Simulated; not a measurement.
Al3GaN4: band-structure calculation (part 2 of 2)

The same run, continued: Al3GaN4 (R3m, 8 atoms in the cell); DFT, PBE0, plane waves, PAW, no spin polarisation; cutoff 420 eV, 6×6×6 k-mesh, fixed occupations. The structure was built on a prototype by a generator; it need not be a known phase. The geometry comes from this level: r2SCAN.

Geometry of the input (Å; fractional positions):
```
1.5563  0.8986  10.1680
-1.5563  0.8986  10.1680
0.0000  -1.7971  10.1680
Al 0.9991  -0.0009  -0.0009
Al 0.2500  0.2500  0.2500
Al 0.5008  0.5008  0.5008
Ga 0.7501  0.7501  0.7501
N  0.3121  0.3121  0.3121
N  0.5629  0.5629  0.5629
N  0.8142  0.8142  0.8142
N  0.0608  0.0608  0.0608
```

## Output, continued
```
--- Per-component energies (eV) ---
  E_band       = -63.435735
  E_kinetic    = 726.785861
  E_local      = -3837.643258  (includes V_loc(G=0)·N_el)
  E_nonlocal   = 637.955982
  E_hartree    = 1737.126444
  E_xc         = -336.169109
  E_vxc        = -355.086093  (∫ρ·V_xc dr)
  E_exx        = -133.177864  (= α·E_x^exact, valence–valence)
  E_paw        = -3874.913838  (= ΣΔE_a)
  E_vpaw       = -443.343476  (= ΣTr[D̂ρ^β])
  E_aug_tail   = 0.000334  (compensation charges beyond the density's cutoff)
  E_ewald      = -1862.950180
  E_core_change = -0.156638  (= ΣΔE_core)
  E_smearing   = -0.000000  (= −TS)
  E_closure    = -0.000001  (closes the sum)
  Σ components = -6943.142268   (vs F -6943.142268, Δ=-9.09e-13)
--- Forces (eV/Å), atoms counted from 1 ---
  atom   1  Al     0.00000000     0.00000000    -0.00236141
  atom   2  Al     0.00000000     0.00000000     0.00176180
  atom   3  Al     0.00000000     0.00000000     0.05401162
  atom   4  Ga     0.00000000     0.00000000    -0.05123529
  atom   5  N      0.00000000     0.00000000    -0.00570253
  atom   6  N      0.00000000     0.00000000    -0.00022615
  atom   7  N      0.00000000     0.00000000    -0.02640745
  atom   8  N      0.00000000    -0.00000000     0.03007223
  max |Σ_I F_I| component: 8.72e-5 eV/Å
--- Stress (GPa, compression-positive) ---
       -0.544550       0.000000       0.000000
        0.000000      -0.544550      -0.000000
        0.000000      -0.000000      -0.613772
  P = ⅓ Tr σ = -0.5676 GPa (-5.676 kbar)
--- Band table (eV; the first three rows and the last of 32) ---
  k-point 0: bands = ["-10.3762", "-9.8674", "-9.3944", "-8.7385", "-8.5957", "-8.5957", "-8.3125", "-8.3125", "-7.4653", "-0.2930", "2.4653", "2.9971", "5.6297", "5.6297", "5.8430", "5.8430", "6.0325", "6.0325", "6.4212", "6.7721", "6.7721", "11.9414", "14.2710", "14.6481", "15.4907", "18.3379", "19.1107"]
  k-point 1: bands = ["-10.0911", "-9.6859", "-9.1338", "-8.5482", "-8.5467", "-8.4416", "-8.3252", "-8.3123", "-7.2529", "0.1713", "2.2802", "2.9694", "4.3181", "4.4978", "4.7290", "5.2482", "5.4117", "5.4759", "5.9386", "6.2799", "6.4284", "13.3667", "14.6956", "15.4999", "15.9033", "17.1484", "18.4689"]
  k-point 2: bands = ["-9.7885", "-9.1748", "-8.5475", "-8.4726", "-8.4304", "-8.2887", "-7.9743", "-7.7317", "-6.7700", "0.7256", "1.2725", "1.7819", "2.0171", "2.5483", "4.2343", "4.6198", "4.6985", "4.7490", "5.5873", "5.7756", "5.8416", "13.0999", "13.7182", "14.9780", "16.3802", "16.9024", "17.5191"]
  k-point 31: bands = ["-10.2641", "-10.0595", "-9.4209", "-8.5958", "-8.5958", "-8.4885", "-8.3125", "-8.3125", "-7.6337", "0.3677", "0.8776", "4.8747", "5.3252", "5.6504", "5.6504", "5.7910", "5.7910", "6.0697", "6.0697", "6.7653", "6.7653", "12.7238", "13.2660", "15.0371", "15.4789", "18.4059", "18.8061"]
```

## File rho_z.tsv
```
# z_ang	rho[e/angstrom^3]
# format = dft-planar-average/11
# lattice	1.556338133	0.898552240	10.168000879
# lattice	-1.556338133	0.898552240	10.168000879
# lattice	0.000000000	-1.797104480	10.168000879
# sites	8
# site	13	1.556338133	0.898552240	10.139477989
# site	13	0.000000000	0.000000000	7.626491972
# site	13	0.000000000	0.000000000	15.276545684
# site	31	0.000000000	0.000000000	22.881803697
# site	7	0.000000000	0.000000000	9.520080012
# site	7	0.000000000	0.000000000	17.170479956
# site	7	0.000000000	0.000000000	24.837481674
# site	7	0.000000000	0.000000000	1.853648460
0.000000	4.029156e-1
0.430233	3.880220e-1
0.860466	3.796273e-1
1.290699	3.770089e-1
1.720932	3.772709e-1
2.151165	3.766623e-1
2.581398	3.739790e-1
3.011631	3.711453e-1
3.441864	3.711807e-1
3.872097	3.754391e-1
4.302330	3.825898e-1
4.732562	3.906569e-1
5.162795	4.008484e-1
5.593028	4.209763e-1
6.023261	4.668349e-1
6.453494	5.580405e-1
6.883727	6.968126e-1
7.313960	8.365714e-1
7.744193	8.947174e-1
8.174426	8.296793e-1
8.604659	6.891151e-1
9.034892	5.561184e-1
9.465125	4.715089e-1
9.895358	4.270802e-1
```

## File v_z.tsv
```
# z_ang	v_es[eV]	v_tot[eV]
# format = dft-planar-average/11
# xc	pbe0
# density_cutoff_ev	1680
# datasets	Al=:simpson_from_first_knot:soft:fock:shift=0	Ga=:simpson_from_first_knot:soft:fock:shift=0	N=:simpson_from_first_knot:soft:fock:shift=0
# lattice	1.556338133	0.898552240	10.168000879
# lattice	-1.556338133	0.898552240	10.168000879
# lattice	0.000000000	-1.797104480	10.168000879
# sites	8
# site	13	1.556338133	0.898552240	10.139477989
# site	13	0.000000000	0.000000000	7.626491972
# site	13	0.000000000	0.000000000	15.276545684
# site	31	0.000000000	0.000000000	22.881803697
# site	7	0.000000000	0.000000000	9.520080012
# site	7	0.000000000	0.000000000	17.170479956
# site	7	0.000000000	0.000000000	24.837481674
# site	7	0.000000000	0.000000000	1.853648460
0.000000	3.852422e0	-4.680810e0
0.430233	4.033081e0	-4.428674e0
0.860466	4.142159e0	-4.300534e0
1.290699	4.114715e0	-4.328959e0
1.720932	4.029671e0	-4.396864e0
2.151165	3.982231e0	-4.412090e0
2.581398	4.027722e0	-4.318785e0
3.011631	4.143355e0	-4.174407e0
3.441864	4.200039e0	-4.154174e0
3.872097	4.145607e0	-4.274593e0
4.302330	4.041403e0	-4.416956e0
4.732562	3.957091e0	-4.514091e0
5.162795	3.952749e0	-4.537656e0
5.593028	4.001674e0	-4.542252e0
6.023261	3.965816e0	-4.655118e0
6.453494	3.796866e0	-4.877130e0
6.883727	3.594028e0	-5.093304e0
7.313960	3.457430e0	-5.208559e0
7.744193	3.453348e0	-5.160291e0
8.174426	3.561059e0	-5.018665e0
8.604659	3.655127e0	-4.944347e0
9.034892	3.677943e0	-4.951134e0
9.465125	3.684898e0	-4.948125e0
9.895358	3.729121e0	-4.875619e0
```

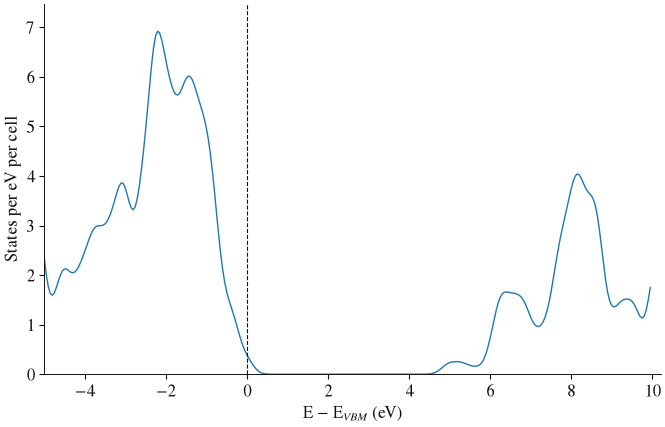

Density of states (the curve is built from the levels of the k mesh with Gaussians 0.4 eV wide, which also blur the band edges), with energies from the valence-band top. There is a gap of 4.90 eV on the k-point mesh. Small ripples come from the finite k-point mesh.

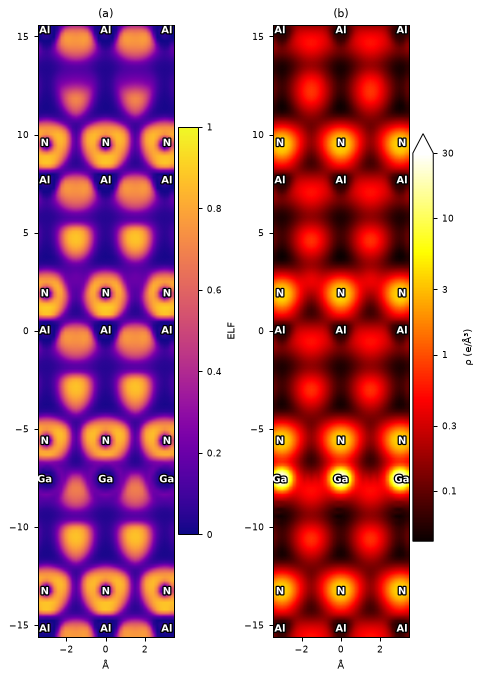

(a) ELF; (b) valence charge density (pseudo) on the (100) plane of the conventional cell. Atoms in the plane: Al, Ga and N. Al–N (1.88 Å): ρ is about 0.72 e/Å³ halfway; the ELF peaks at about 0.90 between the atoms (a shared but strongly polarised pair). Ga–N (1.96 Å): ρ at the midpoint is about 0.75 e/Å³; the ELF is about 0.45 at the midpoint. Away from the nuclei the density in this plane falls to 0.04 e/Å³ at its lowest. The plotted fields are those of the smooth pseudo-waves, so they aren't physical inside the PAW spheres.

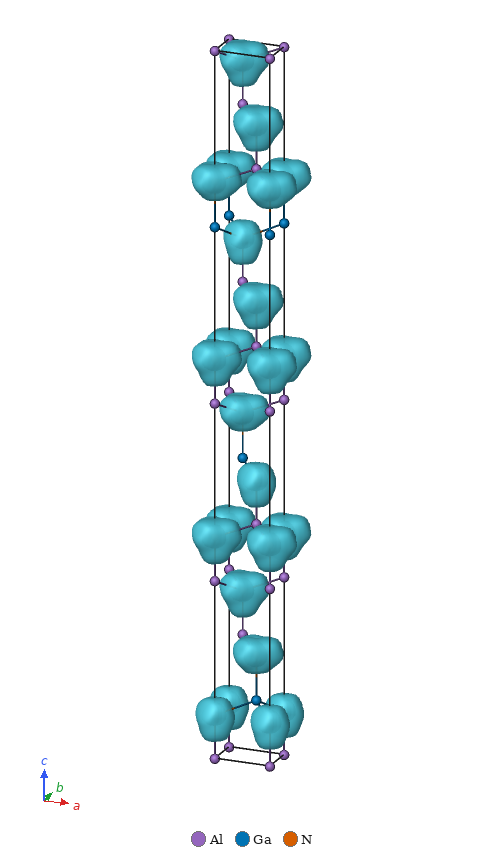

Isosurface of the electron localisation function at 0.75 (cyan), seen slightly off an axis. Only the valence region is drawn (cores and ρ < 0.01 e/Å³ removed). Sticks mark near contacts. The outline is the cell set on symmetry axes. Values along some short contacts: Ga–N (1.93 Å): the ELF is about 0.50 at the midpoint.

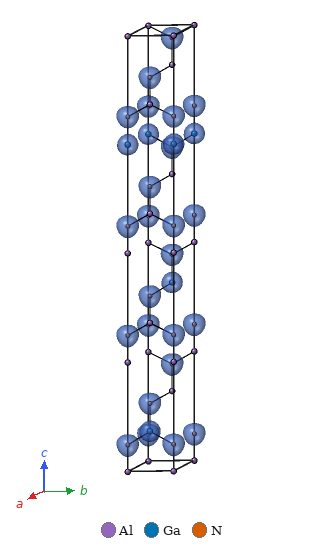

Isosurface of the valence pseudo-density at 1 e/Å³ (blue), seen slightly off an axis. Sticks mark near contacts. The outline is the cell set on symmetry axes. At this value the density breaks into separate islands; it holds about 55 % of the electrons treated as valence (semicore included). It is pinched off along the Al–N (1.88 Å) and Ga–N (1.93 Å) contacts. On the grid the lowest density along these lines, outside the cores, is 0.59 e/Å³ (Al–N, 1.88 Å) and 0.75 e/Å³ (Ga–N, 1.93 Å).

## Key numbers

| quantity | value |
| --- | --- |
| outcome | converged |
| space group (tolerance 0.01 Å) | R3m (160) |
| electrons treated | 42 |
| free energy | −6943.1423 eV |
| Fermi energy | 6.772 eV |
| gap on the k-point mesh | 4.90 eV |
| pressure | −0.57 GPa |
| largest force (length of the vector) | 0.054 eV/Å |
| hardware | 4 threads of Arm Neoverse V2, 24 GiB of memory available, shared host |
| wall time | 2.8 min (CPU time 10 min) |
| peak memory | 3.9 GiB |

## Notes

Warnings of the run: the exchange loop's threshold is looser than advised for the stress; the SCF threshold is looser than advised for the printed stress.
